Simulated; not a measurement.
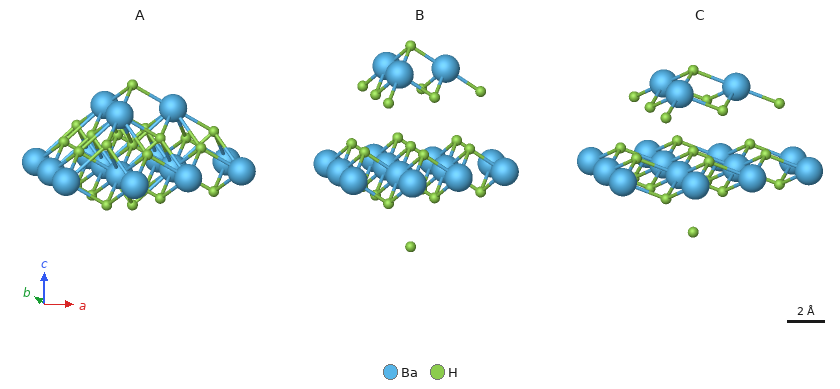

3 geometries from one relaxation of solid BaH2 (built on the ZrS2-164 type type), in shuffled order. Style: ball-and-stick. Shown: the atoms within 5.8 Å of the atom that moves most (axes of the cell of the calculation), slightly off an axis.

All numbers below come from an electronic-structure code, DFT, PBEsol, plane waves, PAW. (plane-wave cutoff 420 eV; k-point mesh 9 × 9 × 4; occupations fermi dirac; smearing width 0.03 eV; no spin polarisation; cell and atoms relaxed; force threshold 0.01 eV/Å; at most 120 steps)

Question: Order the frames from highest to lowest energy.

Answer: B, C, A. They are steps 0, 6, 19, at +560 meV per atom, +70.0 meV per atom relative to the last. The energy falls by 560 meV per atom in 17 accepted moves (19 points after the start). The largest force component goes from 0.39 to 0.0023 eV/Å. Pressure: 12.62 GPa at the start and −0.02 GPa at the end. At 2 points the geometry stayed and the basis and grid were re-selected for the new cell (energy shift of 3.3 meV per atom at most each time). The largest moves relative to the cell, 0.57 Å, are those of H atoms. Ba stays in place. The drawn cell changes as follows: a = b 3.414 → 3.965 Å (+16.1 %), c 5.587 → 3.338 Å (−40.2 %); the volume changes by −19.4 %. Some distances before and after: Ba–Ba 5.587 → 3.338 Å, Ba–H 4.692 → 3.023 Å, Ba–Ba 3.414 → 3.965 Å, Ba–H 2.377 → 2.665 Å. Among the angles between lasting bonds that change: H–Ba–H 88.2° → 83.9°, Ba–H–Ba 91.8° → 96.1°, H–Ba–H 91.8° → 96.1°. The space group stays P-3m1 (No. 164). The run took 17 s on 2 threads of Arm Neoverse V1, with other jobs on the host, peak memory 0.33 GiB.

Limits of the set-up: without a dispersion correction the spacing of layers or molecules that only dispersion holds together is unreliable.
